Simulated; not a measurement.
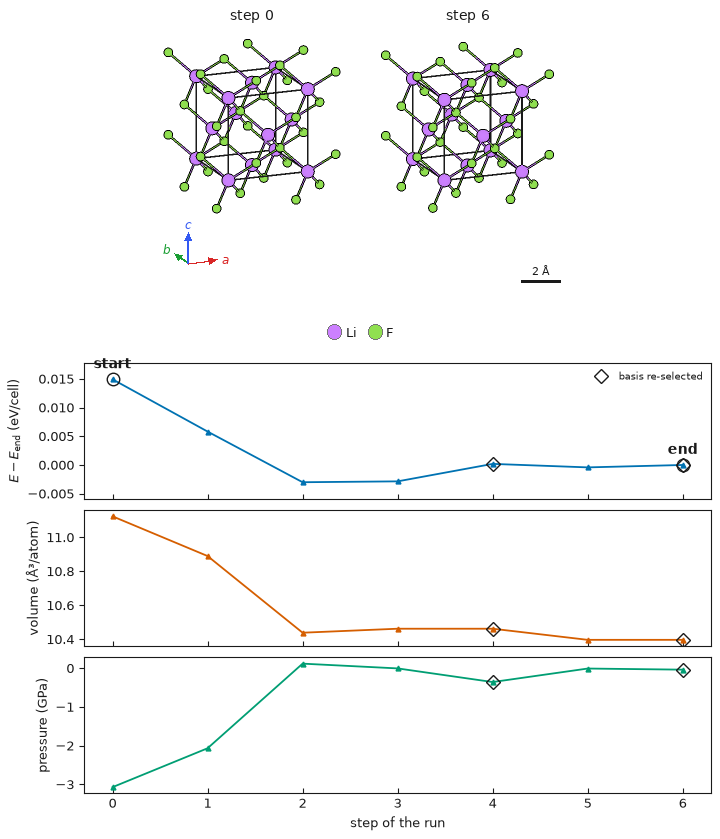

First and last geometry of a relaxation of a crystal of LiF (a generated structure, set up in F-43m), with the history of the run. Style: ball-and-stick. Shown: the conventional cell (4 times the calculation's cell), slightly off an axis. Lengths and directions refer to the drawn axes.

Case: cell and atoms relaxed from a first guess.

Computed with DFT, PBE, PAW with the program's default frozen-core files, scalar-relativistic.

Input file:
```yaml
crystal:
  lattice:
    - [0.0, 2.2322827293, 2.2322827293]
    - [2.2322827293, 0.0, 2.2322827293]
    - [2.2322827293, 2.2322827293, 0.0]
  atoms:
    - { symbol: Li, position: [0.0, 0.0, 0.0] }
    - { symbol: F, position: [0.25, 0.25, 0.25] }
kpoints:
  mp_grid: { grid: [16, 16, 16] }
scf:
  occupations: { method: fermi_dirac, width: 0.03 }
hamiltonian:
  xc: pbe
  pseudopotentials: { kind: paw }
output:
  forces: true
  stress: true
relax:
  f_tol: 0.005
  max_steps: 80
  cell: {}
```

Launched with:
```bash
dft run input.yaml --threads 1 --pin off --max-ram 2048MiB --backend cpu --events-out ev --progress --plain --runs-dir out
```

Q: Did the run converge, and what did it change?

A: It converged. Over 4 accepted moves (6 points after the start) the energy falls by 14.9 meV per cell of the calculation. All forces vanish by symmetry, so only the cell relaxes. The pressure goes from −3.07 to −0.04 GPa. The SCF was repeated twice at an unchanged geometry on a basis and grid sized afresh for the cell, which shifted the energy by 3.0 meV per cell of the calculation at most. The atoms keep their places relative to the cell (all moves are under 0.005 Å). The volume changes by −6.5 %, with a = b = c 4.465 → 4.365 Å (−2.2 %). Some distances before and after: Li1–F2 1.933 → 1.890 Å. The space group stays F-43m (No. 216). The run took about 19 core-seconds on a shared host.
